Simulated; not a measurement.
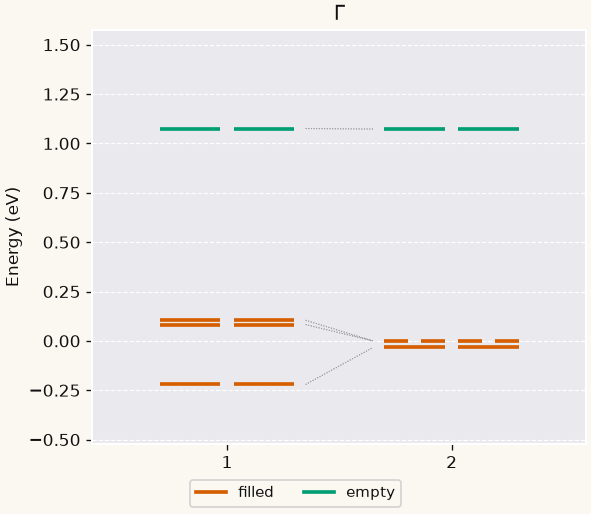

Levels at Γ, each bar one state with spin counted. Zero is the valence top without spin-orbit coupling, and the two sets are aligned on the mean of the six top valence states at Γ.

System: AlGaAs2 (ordered alloy on zincblende lattice), space group P-4m2, 4 atoms in the cell, relaxed with r2SCAN; a = 4.016 Å, c = 5.662 Å (tetragonal axes). Run without spin-orbit coupling: PBE, built-in PAW set, 6×6×4 k mesh, 420 eV cutoff, Fermi-Dirac smearing of 0.02 eV. Run with it: PBE, built-in PAW set, 6×6×4 k mesh, 420 eV cutoff, Fermi-Dirac smearing of 0.02 eV. Neither carries moments.

### Which column includes spin-orbit coupling?

Column 1: it splits levels that are degenerate in column 2.

### How does spin-orbit coupling change the valence top at Γ?

Without it a twofold level lies 0.033 eV above a single one. The coupling mixes them into three pairs, the lower two 0.022 and 0.325 eV under the top one.

### What happens to the direct gaps?

The vertical gap goes from 1.07 to 0.97 eV at Γ.

### And the smallest gap over all k points computed?

It narrows from 1.07 eV (valence top at Γ, conduction bottom at Γ) to 0.97 eV.

LDA, GGA and most meta-GGA functionals understate gaps. The cell was built by a generator and needn't be a form met in nature.

Of two timed runs behind this (inputs of 4 atoms), the shorter took 7.9 s of wall time and the longer 26 s, on 2 threads (processor not recorded). Among them: PBE band structure, 7.9 s. The program was a development build.
